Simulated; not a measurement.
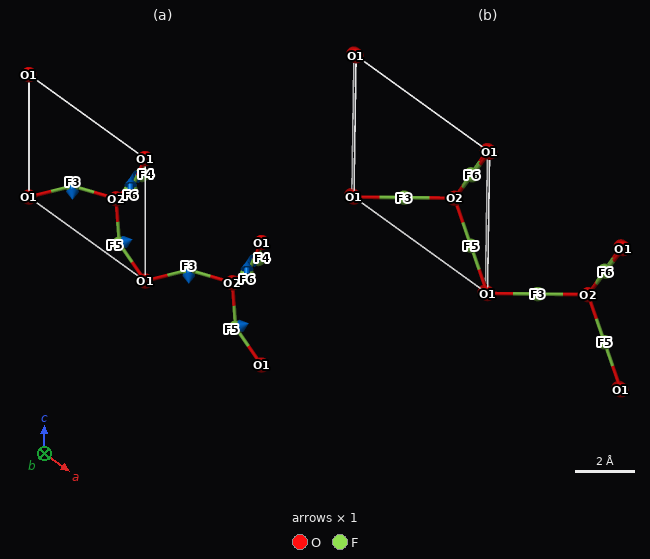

The structure of crystalline OF$_{2}$ (built on the SiO2-122 type type) before (left) and after (right) a relaxation, at one scale. The blue arrows give the displacements (the part carried along by the change of the cell is left out), at their true length.

A ball-and-stick model of the cell of the calculation, repeated 2 × 1 × 1 with one cell outlined, seen along the b axis.

All numbers below come from DFT, PBEsol, plane waves, PAW. Settings: plane-wave cutoff 420 eV; k-point mesh 6 × 6 × 6; occupations fermi dirac; smearing width 0.03 eV; no spin polarisation; cell and atoms relaxed; force threshold 0.01 eV/Å; at most 120 steps.

What changed between the two?

The largest moves relative to the cell, 0.54 Å, are those of F3, F4, F5 and F6. F5 goes along [1 0 1]. O stays in place. Cell: a = b = c 4.906 → 5.631 Å (+14.8 %), α 121.4° → 120.3°, β 121.4° → 120.3°, γ 87.6° → 89.4°. Volume +53.8 %. Some distances before and after: O1–F3 1.562 → 1.721 Å. Within 0.06 Å the space group is I-42d at the start and Fd-3m at the end; at a tighter tolerance it can be lower. After 17 accepted moves (22 points after the start) the energy has fallen by 693 meV per atom. Largest force component: 0.98 eV/Å at the start, under 0.0001 eV/Å at the end. The pressure goes from 39.66 to 0.00 GPa. The SCF was repeated 5 times at an unchanged geometry on a basis and grid sized afresh for the cell, which shifted the energy by 138 meV per atom at most.

Cost: a run of the PBEsol relaxation behind this (6 atoms in its input) took 62 s of wall time on 2 threads of Arm Neoverse V2, with a peak memory of 0.39 GiB. The command was `dft run input.yaml --threads 2 --pin off --max-ram 2211MiB --backend cpu --events-out ev --progress --plain --runs-dir out`. The host was shared, so the time is rough. The program was a development build.
